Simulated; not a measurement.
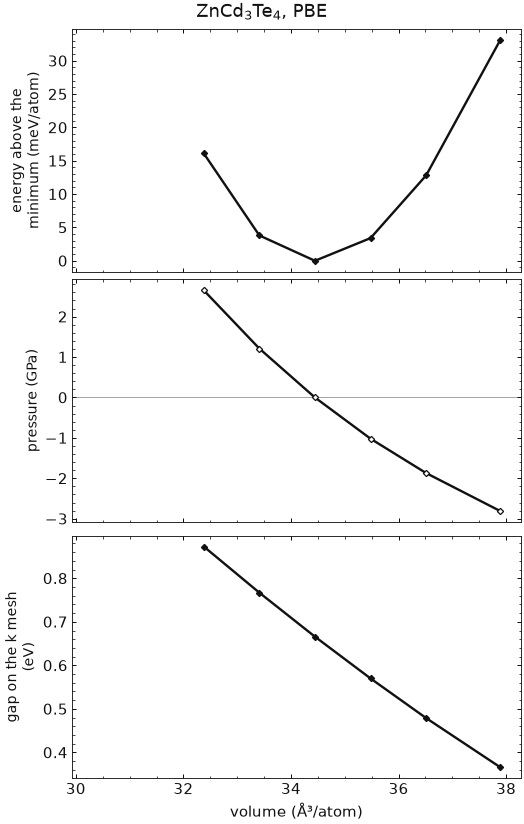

The plot gives the computed energy above the minimum, pressure and gap on the k mesh against volume for ZnCd₃Te₄, space group P-43m (No. 215) (cell built by us, not taken from a database).

Cell as given: a = 6.507 Å, b = 6.507 Å, c = 6.507 Å, α = 90.00°, β = 90.00°, γ = 90.00°; 8 atoms.

Calculation: third-order Birch-Murnaghan fit to density functional energies at scaled volumes of the given relaxed cell, shape and atoms relaxed at each volume (as far as symmetry leaves them free); energies count from the fitted minimum; plane waves with PAW datasets, Γ-centred k mesh. Level: PBE, no spin polarisation.

```tsv
setting	value
wave cutoff	420 eV
k mesh	4×4×4
occupations	Gaussian
smearing width	0.02 eV
```

The points at volume 30.312 Å³/atom and 31.345 Å³/atom are left out of the plot. What values does the calculation give there?

```
volume (Å³/atom)  energy above the minimum (meV/atom)  pressure (GPa)  gap on the k mesh (eV)
          30.312                                 73.0            6.39                   1.103
          31.345                                 38.5            4.36                   0.985
```

Limits of the calculation: a crossing between the sampled k points may be missed.

Wall-clock times with 8 atoms in the input, where recorded: PBE relaxation (7 runs), 29 to 54 s each; PBE cell relaxation, 89 s. They ran on one thread of Intel Xeon at 2.7 GHz. The times give a sense of scale, and aren't a controlled comparison. The hosts were shared with other jobs. The program was a development build.
